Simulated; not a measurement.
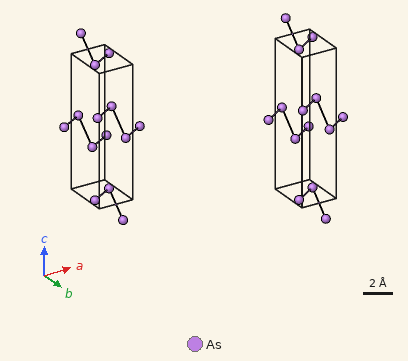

Two geometries of solid As (a generated structure, set up in Imma), drawn at one scale. One is the start of a relaxation, the other its converged end. A ball-and-stick model of the conventional cell (2 times the calculation's cell), seen from a free direction. Lengths and directions refer to the drawn axes.

Level of theory: DFT PBE, scalar-relativistic, plane waves, PAW. Set-up: plane-wave cutoff 420 eV; k-point mesh 24 × 24 × 24; occupations gaussian; smearing width 0.1 eV; no spin polarisation; cell and atoms relaxed; force threshold 0.01 eV/Å; at most 80 steps.

Question: Which of the two is the end point?

Answer: The right one is the relaxed one. The largest moves relative to the cell, 0.092 Å, are those of As atoms. Cell: a 2.770 → 2.846 Å (+2.7 %), b 3.756 → 3.571 Å (−4.9 %), c 10.606 → 11.795 Å (+11.2 %). Volume +8.6 %. Near-neighbour distances that change, for instance: As–As 2.538 → 2.475 Å. Among the angles between lasting bonds that change: As–As–As 95.4° → 92.3°. The space group stays Imma (No. 74). Over 8 accepted moves (10 points after the start) the energy falls by 36.5 meV per atom. The largest force component goes from 0.37 to 0.0021 eV/Å. Pressure: −0.64 GPa at the start and −0.01 GPa at the end. The SCF was repeated twice at an unchanged geometry on a basis and grid sized afresh for the cell, which shifted the energy by 0.5 meV per atom at most. The run took 25 min on 1 thread of Arm Neoverse V1 (shared host), peak memory 1.8 GiB.
